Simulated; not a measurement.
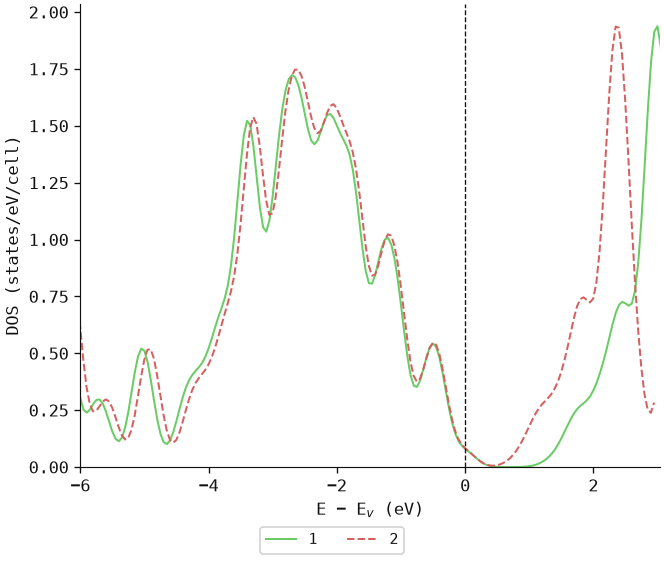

Total densities of states of GaSb, space group F-43m, 2 atoms in the cell, zincblende type, by two methods on the same cell. The curves are built from the levels of the k mesh with Gaussians 0.4 eV wide, which also blur the band edges. Each is counted from its own valence-band top.

**Which curve is which? The methods: HSE06, PBE0.**

1 is PBE0; 2 is HSE06. PBE0 gives a gap of 1.33 eV and HSE06 gives a gap of 0.77 eV.

Settings. PBE0: DFT, PBE0, plane waves, PAW, no spin polarisation, 6×6×6 k mesh, 420 eV cutoff. HSE06: DFT, HSE06, plane waves, PAW, no spin polarisation, 6×6×6 k mesh, 420 eV cutoff, Fermi-Dirac smearing of 0.02 eV.

Spin-orbit coupling is left out, which matters for Sb.

Wall times with 2 atoms in the input: PBE0 single point, 49 s; HSE06 single point, 49 s. They ran on 4 threads of Arm Neoverse V1. The times give a sense of scale, and aren't a controlled comparison. The hosts were shared, and the program was a development build.
